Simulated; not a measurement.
SiTe₂ (space group R3m, No. 160). Coordinates: the input geometry of an electronic-structure calculation (not necessarily at equilibrium); the starting structure was generated, so it need not be a known form of this composition.

```
CELL_PARAMETERS angstrom
3.85732 0.00000 0.00000
-1.92866 3.34054 0.00000
0.00000 0.00000 18.12384
ATOMIC_POSITIONS crystal
Si 0.00000 0.00000 0.00123
Te 0.33333 0.66667 0.23583
Te 0.66667 0.33333 0.09627
Si 0.66667 0.33333 0.33457
Te 0.00000 0.00000 0.56917
Te 0.33333 0.66667 0.42960
Si 0.33333 0.66667 0.66790
Te 0.66667 0.33333 0.90250
Te 0.00000 0.00000 0.76293
```

Bonds are taken as Si–Te below 3.2 Å; no other contact counts. The graph is simplified in the usual way: terminal and isolated atoms are pruned, two-connected atoms become edges.

What net does this leave?

The result is a binodal (3,6)-connected, two-periodic (layers) net: Te is a 3-connected node; Si is a 6-connected node, in the ratio 2:1. It is the net of the trigonal-prismatic layers of 2H-MoS2. The layers lie parallel to (001).

```tsv
node	links	point symbol	coordination sequence
Te	3	4³	3 13 9 24 15
Si	6	4³·6¹²	6 6 18 12 30
```

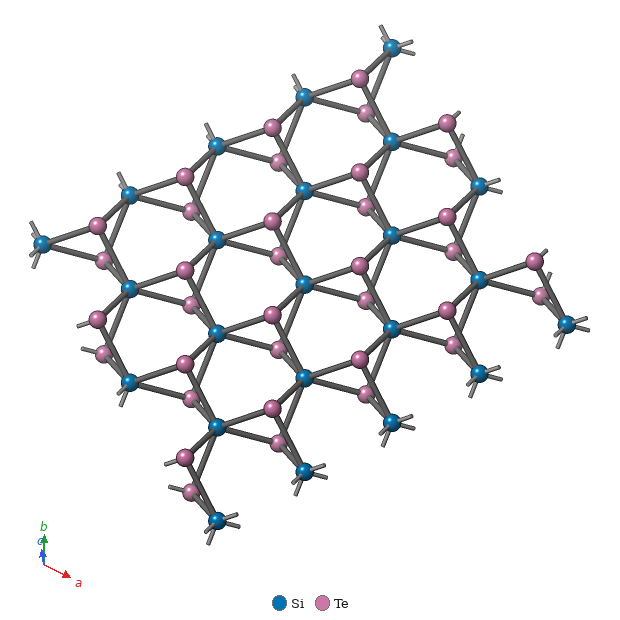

Nodes are coloured by element. One layer is drawn. Edges to nodes outside the piece are drawn as stubs.

Timing: a run of the PBE single point behind this (3 atoms in its input) needed 3.6 s on 4 threads of Arm Neoverse N1, with a peak memory of 0.42 GiB. Launch command: `dft run input.yaml --threads 4 --pin off --max-ram 3686MiB --backend cpu --events-out ev --progress --plain --runs-dir out`. The host was shared, and the program was a development build.
